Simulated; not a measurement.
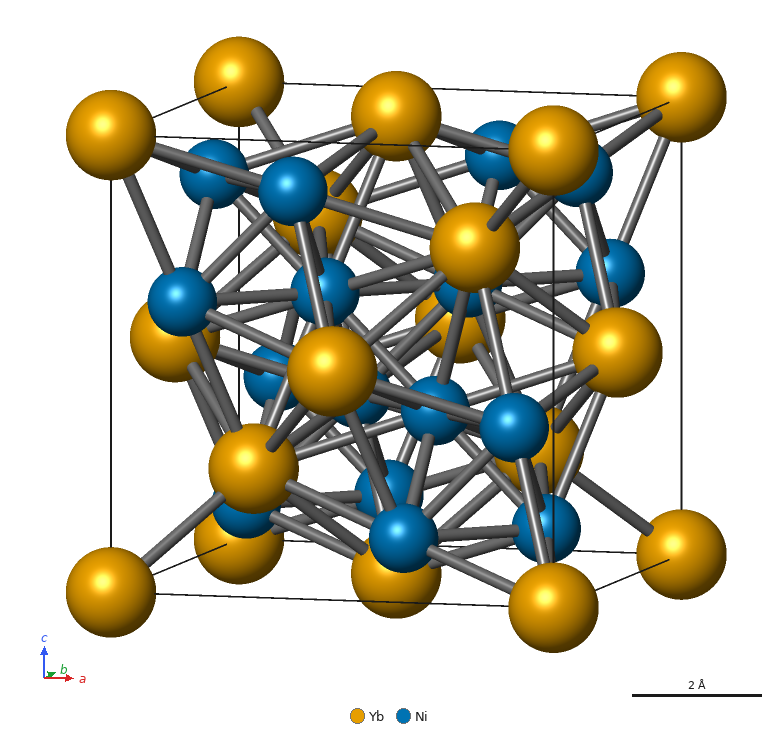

The image is a ball-and-stick drawing of a crystal, viewed slightly off an axis. The edges of the conventional unit cell are marked.

YbNi₂, cubic Laves phase (C15, MgCu₂ type), space group Fd-3m (No. 227), a = 7.193 Å, b = 7.193 Å, c = 7.193 Å, α = 90.00°, β = 90.00°, γ = 90.00°. Starting structure: a structure type known for this compound. Earlier steps of the study, as a rule a relaxation of our own, may have changed the cell and positions, so they can lie some per cent off the listed ones. A calculation with the program used it as input.

This one geometry was computed with an electronic-structure code (DFT, plane waves, PAW) at five levels of theory: PBE+U (U_eff = 6.00 eV on Yb f), PBE+U (U_eff = 2.00 eV on Yb f), PBE+U (U_eff = 7.00 eV on Yb f), HSE06 and PBE+U with spin-orbit coupling (U_eff = 6.00 eV on Yb f).

### Which level gives the highest pressure at this volume, and what does that say about its equilibrium volume?

Highest: PBE+U (U_eff = 6.00 eV on Yb f) (0.0 GPa) and PBE+U (U_eff = 7.00 eV on Yb f) (0.3 GPa), which points to the largest equilibrium volume. Lowest, with the smallest volume: PBE+U (U_eff = 2.00 eV on Yb f) (-1.5 GPa) and HSE06 (-1.3 GPa). Levels within 0.5 GPa of each other can't be told apart.

### How does the band gap change with the level of theory?

All levels give a metal.

### Collect the results in a table.

| level | cutoff (eV) | k-mesh of the run's cell | gap (eV) | pressure (GPa) |
| --- | --- | --- | --- | --- |
| PBE+U (U_eff = 6.00 eV on Yb f) | 420 | 6×6×6 | metal | 0.0 |
| PBE+U (U_eff = 2.00 eV on Yb f) | 420 | 6×6×6 | metal | -1.5 |
| PBE+U (U_eff = 7.00 eV on Yb f) | 420 | 6×6×6 | metal | 0.3 |
| HSE06 | 420 | 6×6×6 | metal | -1.3 |
| PBE+U with spin-orbit coupling (U_eff = 6.00 eV on Yb f) | 420 | 6×6×6 | metal | -0.5 |

Gaps are taken on the k-mesh, the band path or extra points of each run.

Wall time of the runs with 6 atoms in the input: PBE+U single point (3 runs), 4.6 to 11 s each; PBE+U single point with spin-orbit coupling, 74 s; HSE06 single point, 4 min. They ran on 4 threads of Arm Neoverse V2. Launch command: `dft run input.yaml --threads 4 --pin off --max-ram 7168MiB --backend cpu --events-out ev --progress --plain --runs-dir out`. Each time covers all that its run computed. The hosts were shared with other jobs. The program was a development build.
